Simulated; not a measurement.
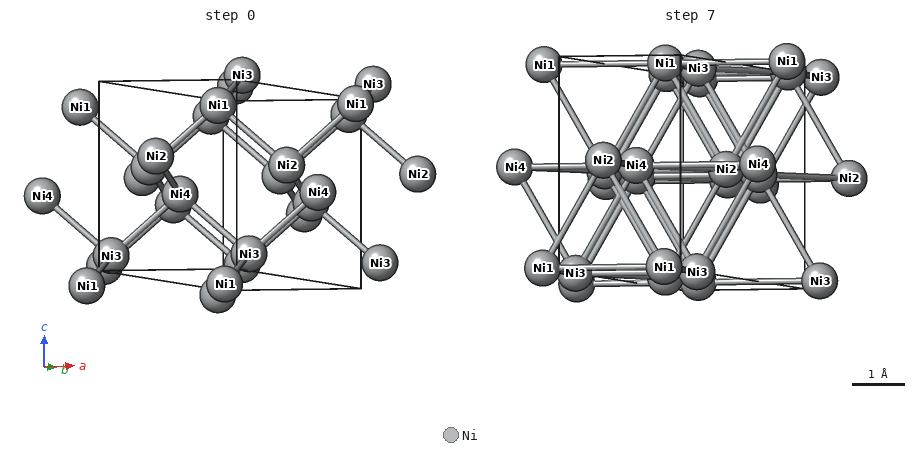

The structure of a crystal of Ni (built on the black phosphorus_64 type) (coarse preliminary run) before (left) and after (right) a relaxation, at one scale.

The picture is a ball-and-stick view of the conventional cell (2 times the calculation's cell), seen from a free direction. Lengths and directions refer to the drawn axes.

Case: black phosphorus type (Cmce, No. 64).

Computed with DFT r2SCAN, scalar-relativistic, plane waves, PAW. Set-up: plane-wave cutoff 500 eV; k-point mesh 6 × 6 × 6; occupations gaussian; smearing width 0.1 eV; collinear spin; cell and atoms relaxed; force threshold 0.04 eV/Å; at most 70 steps.

Summarise the run.

Answer. Over 6 accepted moves (7 points after the start) the energy falls by 2647 meV per atom. Largest force component: 9.4 eV/Å at the start, 0.0037 eV/Å at the end. Pressure: 110.53 GPa at the start and −0.08 GPa at the end. The SCF was repeated once at an unchanged geometry on a basis and grid sized afresh for the cell, which shifted the energy by 1.0 meV per atom at most. The largest moves relative to the cell, 0.48 Å, are those of Ni1, Ni2, Ni3 and Ni4. Ni4 goes along [0 1 3]. The volume changes by −0.3 %, with a 2.764 → 2.437 Å (−11.8 %), b 8.769 → 8.767 Å (0.0 %), c 3.658 → 4.138 Å (+13.1 %). Some distances before and after: Ni1–Ni3 3.074 → 2.402 Å, Ni1–Ni2 1.811 → 2.401 Å, Ni1–Ni3 (another image) 1.840 → 2.314 Å, Ni1–Ni2 (another image) 2.846 → 2.401 Å. New bonds form: Ni1–Ni3 (3.07 → 2.40 Å), Ni2–Ni4 (3.07 → 2.40 Å). Bond angles that change, for instance: Ni2–Ni1–Ni2 99.5° → 61.0°, Ni2–Ni1–Ni3 103.4° → 90.0°. The space group (tolerance 0.01 Å) goes from Cmce (No. 64) to Fmmm (No. 69). The run took about 3 core-minutes on a shared host.
